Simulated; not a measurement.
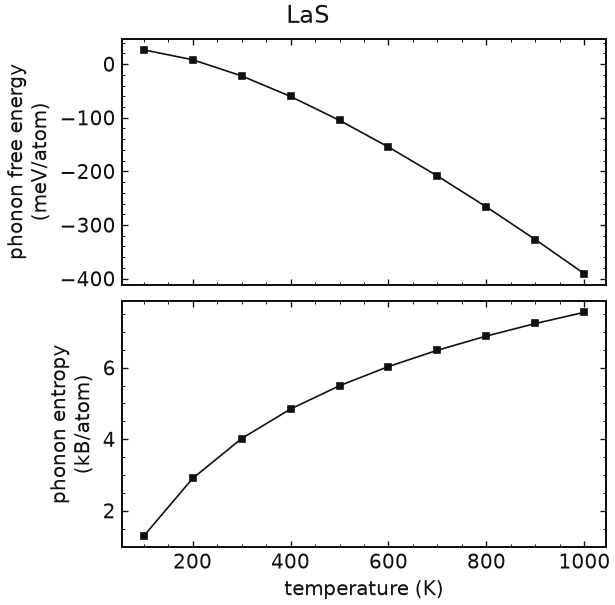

How it was computed, with an electronic-structure code: plane-wave density functional theory, PAW datasets, Gaussian smearing 0.15 eV: harmonic lattice thermodynamics at fixed volume from displacements in the supercell given; kB is Boltzmann's constant. Level: PBEsol, no spin polarisation.

PAW set soft_2; wave cutoff 420 eV; k mesh of unit cell 10×10×10; supercell (2, 2, 2).

Cell as given: a = 3.520 Å, b = 3.520 Å, c = 3.520 Å, α = 90.00°, β = 90.00°, γ = 90.00°; 2 atoms.

Phonon free energy and phonon entropy against temperature for LaS, space group Pm-3m (No. 221) (cell built by us, not taken from a database).

The phonon free energy falls from 27 meV/atom at temperature 100 K to −391 meV/atom at 1000 K. The phonon entropy rises from 1.283 kB/atom at temperature 100 K to 7.553 kB/atom at 1000 K. The zero point phonon energy is 30.5 meV/atom.

Caveats: a metal or a gap under 0.1 eV, low and unstable modes depend on mesh and smearing.

Cost: the PBEsol phonon run behind this took 40 s (wall time) on 4 threads of Arm Neoverse V1, with a peak memory of 1.2 GiB. Command: `dft run input.yaml --threads 4 --pin off --max-ram 8192MiB --backend cpu --events-out ev --progress --plain --runs-dir out`. The host was shared, and the program was a development build.
